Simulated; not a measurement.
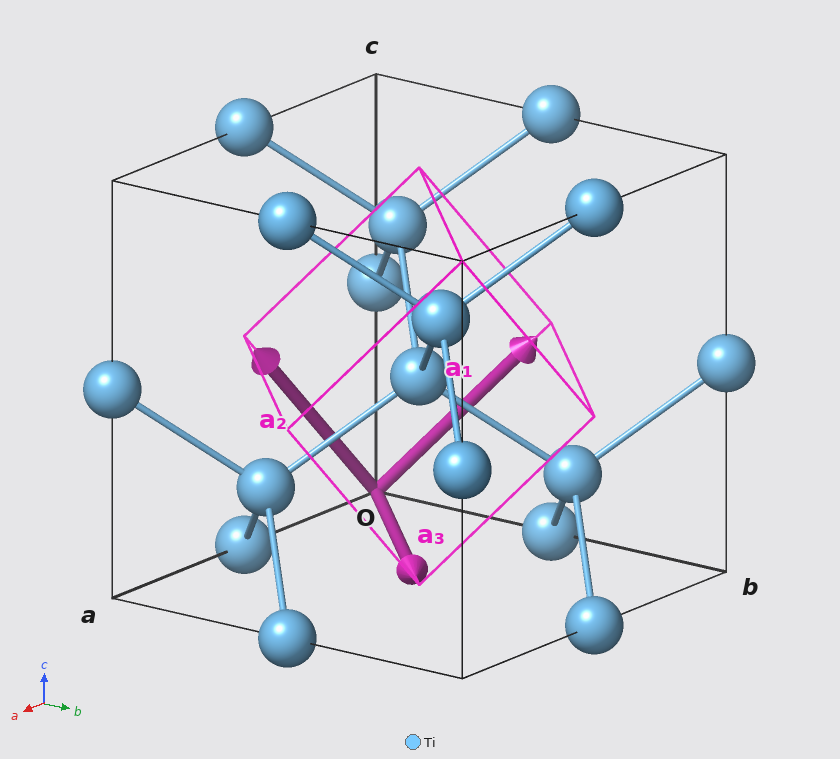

Crystal: Ti, the input geometry of an electronic-structure calculation (not necessarily at equilibrium); the starting structure was generated, so it need not be a known form of this composition. The conventional cell (thin) and a primitive cell (coloured, vectors a₁, a₂, a₃). Symmetry computed with spglib at a tolerance of 0.002 Å; standard conventional cell.

a = 5.568 Å, b = 5.568 Å, c = 5.568 Å, α = 90.00°, β = 90.00°, γ = 90.00°.

What is the centring, and how are the primitive vectors built?

Answer. F, face-centred cubic, with lattice points at (0, 0, 0), (1/2, 1/2, 0), (1/2, 0, 1/2), (0, 1/2, 1/2). a₁ = 1/2 b + 1/2 c; a₂ = 1/2 a + 1/2 c; a₃ = 1/2 a + 1/2 b.

Give the primitive cell's size and content.

Answer. Edges 3.937, 3.937, 3.937 Å; angles 60.00°, 60.00°, 60.00°; volume 43.15 Å³, 1/4 of the conventional cell; 2 of its 8 atoms.

Time and hardware: the run behind this (2 atoms in its input) took 13 s (wall time) on one thread of Intel Xeon Platinum 8259CL (Skylake/Cascade Lake). The host was shared, so the time is rough. The program was a development build.
